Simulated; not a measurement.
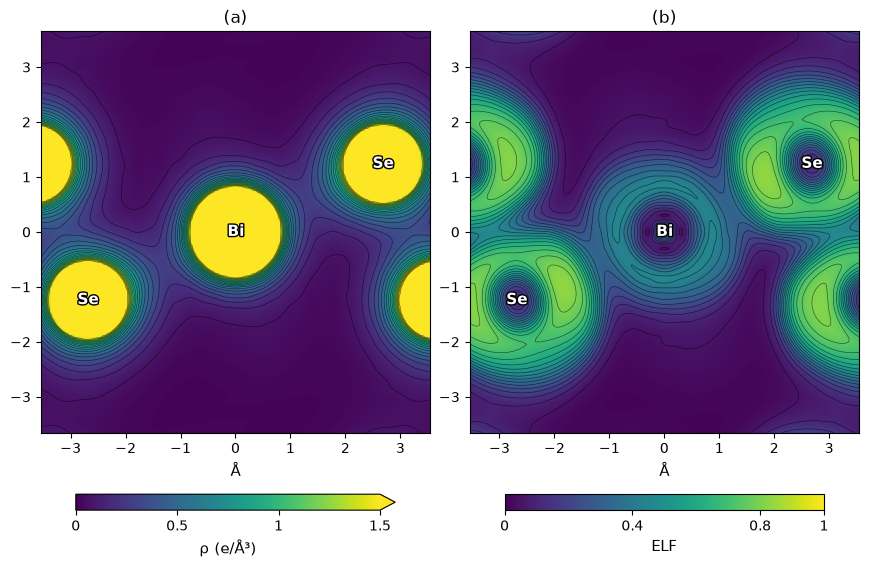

*BiSe2. (a) valence electron density; (b) electron localisation function on the (001) plane of the conventional cell.*

Space group Pnnm; a cell that goes back to a database of computed crystals (as listed there, or changed since), not necessarily the ambient phase; started from the MgF2-58 prototype, which need not be the ambient phase.

Method: DFT, r2SCAN+rVV10, plane waves, PAW.

Core electrons are frozen (PAW), and the valence fields are smoothed inside the atomic spheres.

**Interpret the plot.**

The section cuts through Bi and Se sites. Bi–Se (2.96 Å): ρ is about 0.28 e/Å³ halfway; the ELF is about 0.40 at the midpoint and 0.30 at its lowest between the atoms. Between the atoms the lowest density in this plane is 0.01 e/Å³. The features right at Bi lie inside the PAW spheres, where the map follows smoothed inner orbitals and isn't to be read closely.

The r2SCAN+rVV10 relaxation behind this (6 atoms in its input) needed 4.6 min (wall time) on 2 threads of Arm Neoverse N1, with a peak memory of 1.1 GiB. The host was shared, so the time is rough. The program was a development build.
